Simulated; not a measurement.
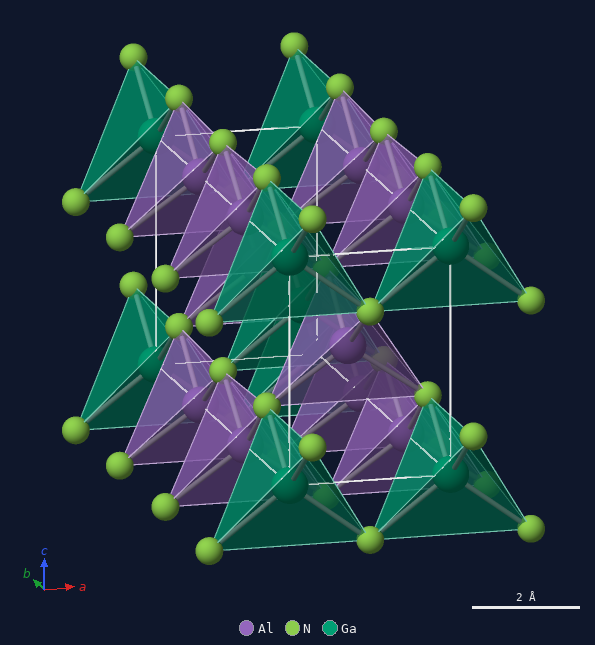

Polyhedral drawing of the structure, looking slightly off an axis. The conventional unit cell is outlined; an atom on or near a face, edge or corner is repeated at each equivalent position. A few atoms beyond the faces are included.

Al2GaN3, space group Imm2 (No. 44), a = 3.12 Å, b = 9.36 Å, c = 4.41 Å, α = 90.00°, β = 90.00°, γ = 90.00°.

Computed with difference of finished runs, DFT, PBE0, plane waves, PAW. Settings: E_cut = 420 eV.

Does it come out as a metal, or with a gap?

An insulator at this level, with a gap of 5.24 eV.

Provenance: a structure type filled with these elements by a generator (whether the compound takes this form wasn't checked). Earlier steps of the study, as a rule a relaxation of our own, may have changed the cell and positions, so they can lie some per cent off the listed ones. It went into a calculation with the program.
